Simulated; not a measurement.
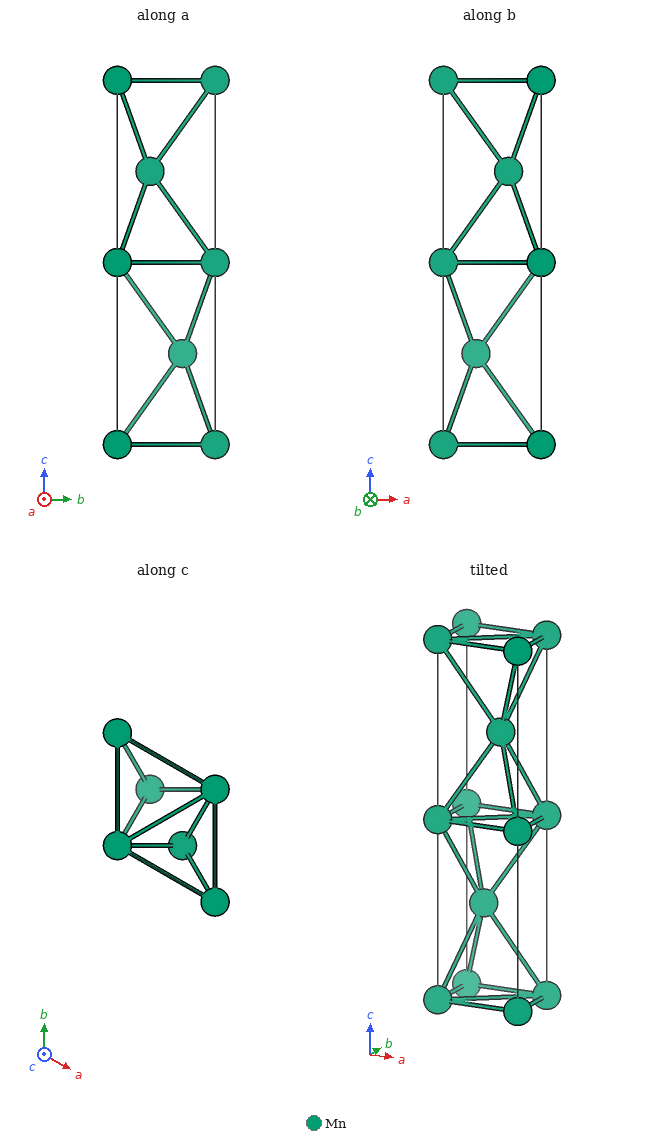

An orthographic ball-and-stick view of the structure, along the a axis, along the b axis, along the c axis and slightly off an axis. Lines trace the edges of the conventional unit cell.

Lattice parameters: a = 2.4858 Å, b = 2.4858 Å, c = 8.0310 Å, α = 90.000°, β = 90.000°, γ = 120.000°.

Write down what is shown as a CIF in P1 with every atom of the cell.

Answer.
```cif
data_structure
_symmetry_space_group_name_H-M 'P 1'
_symmetry_Int_Tables_number 1
_cell_length_a 2.4858
_cell_length_b 2.4858
_cell_length_c 8.0310
_cell_angle_alpha 90.000
_cell_angle_beta 90.000
_cell_angle_gamma 120.000
_cell_volume 42.98
loop_
_atom_site_label
_atom_site_type_symbol
_atom_site_fract_x
_atom_site_fract_y
_atom_site_fract_z
_atom_site_occupancy
Mn1 Mn 0.0000 0.0000 0.0000 1
Mn2 Mn 0.0000 0.0000 0.5000 1
Mn3 Mn 0.3333 0.6667 0.2500 1
Mn4 Mn 0.6667 0.3333 0.7500 1
```

The initial geometry was a structure type filled with this element by a generator (whether the element takes this form wasn't checked). This is the structure after a relaxation with the program, DFT, PBE, plane waves (420 eV) with PAW, scalar-relativistic.

The PBE relaxation behind this (4 atoms in its input) took 5.2 min of wall time on one thread of Intel Xeon Platinum 8259CL (Skylake/Cascade Lake). Launch command: `dft run input.yaml --threads 1 --pin off --max-ram 3584MiB --backend cpu --events-out ev --progress --plain --runs-dir out`. The host was shared with other jobs. The program was a development build.
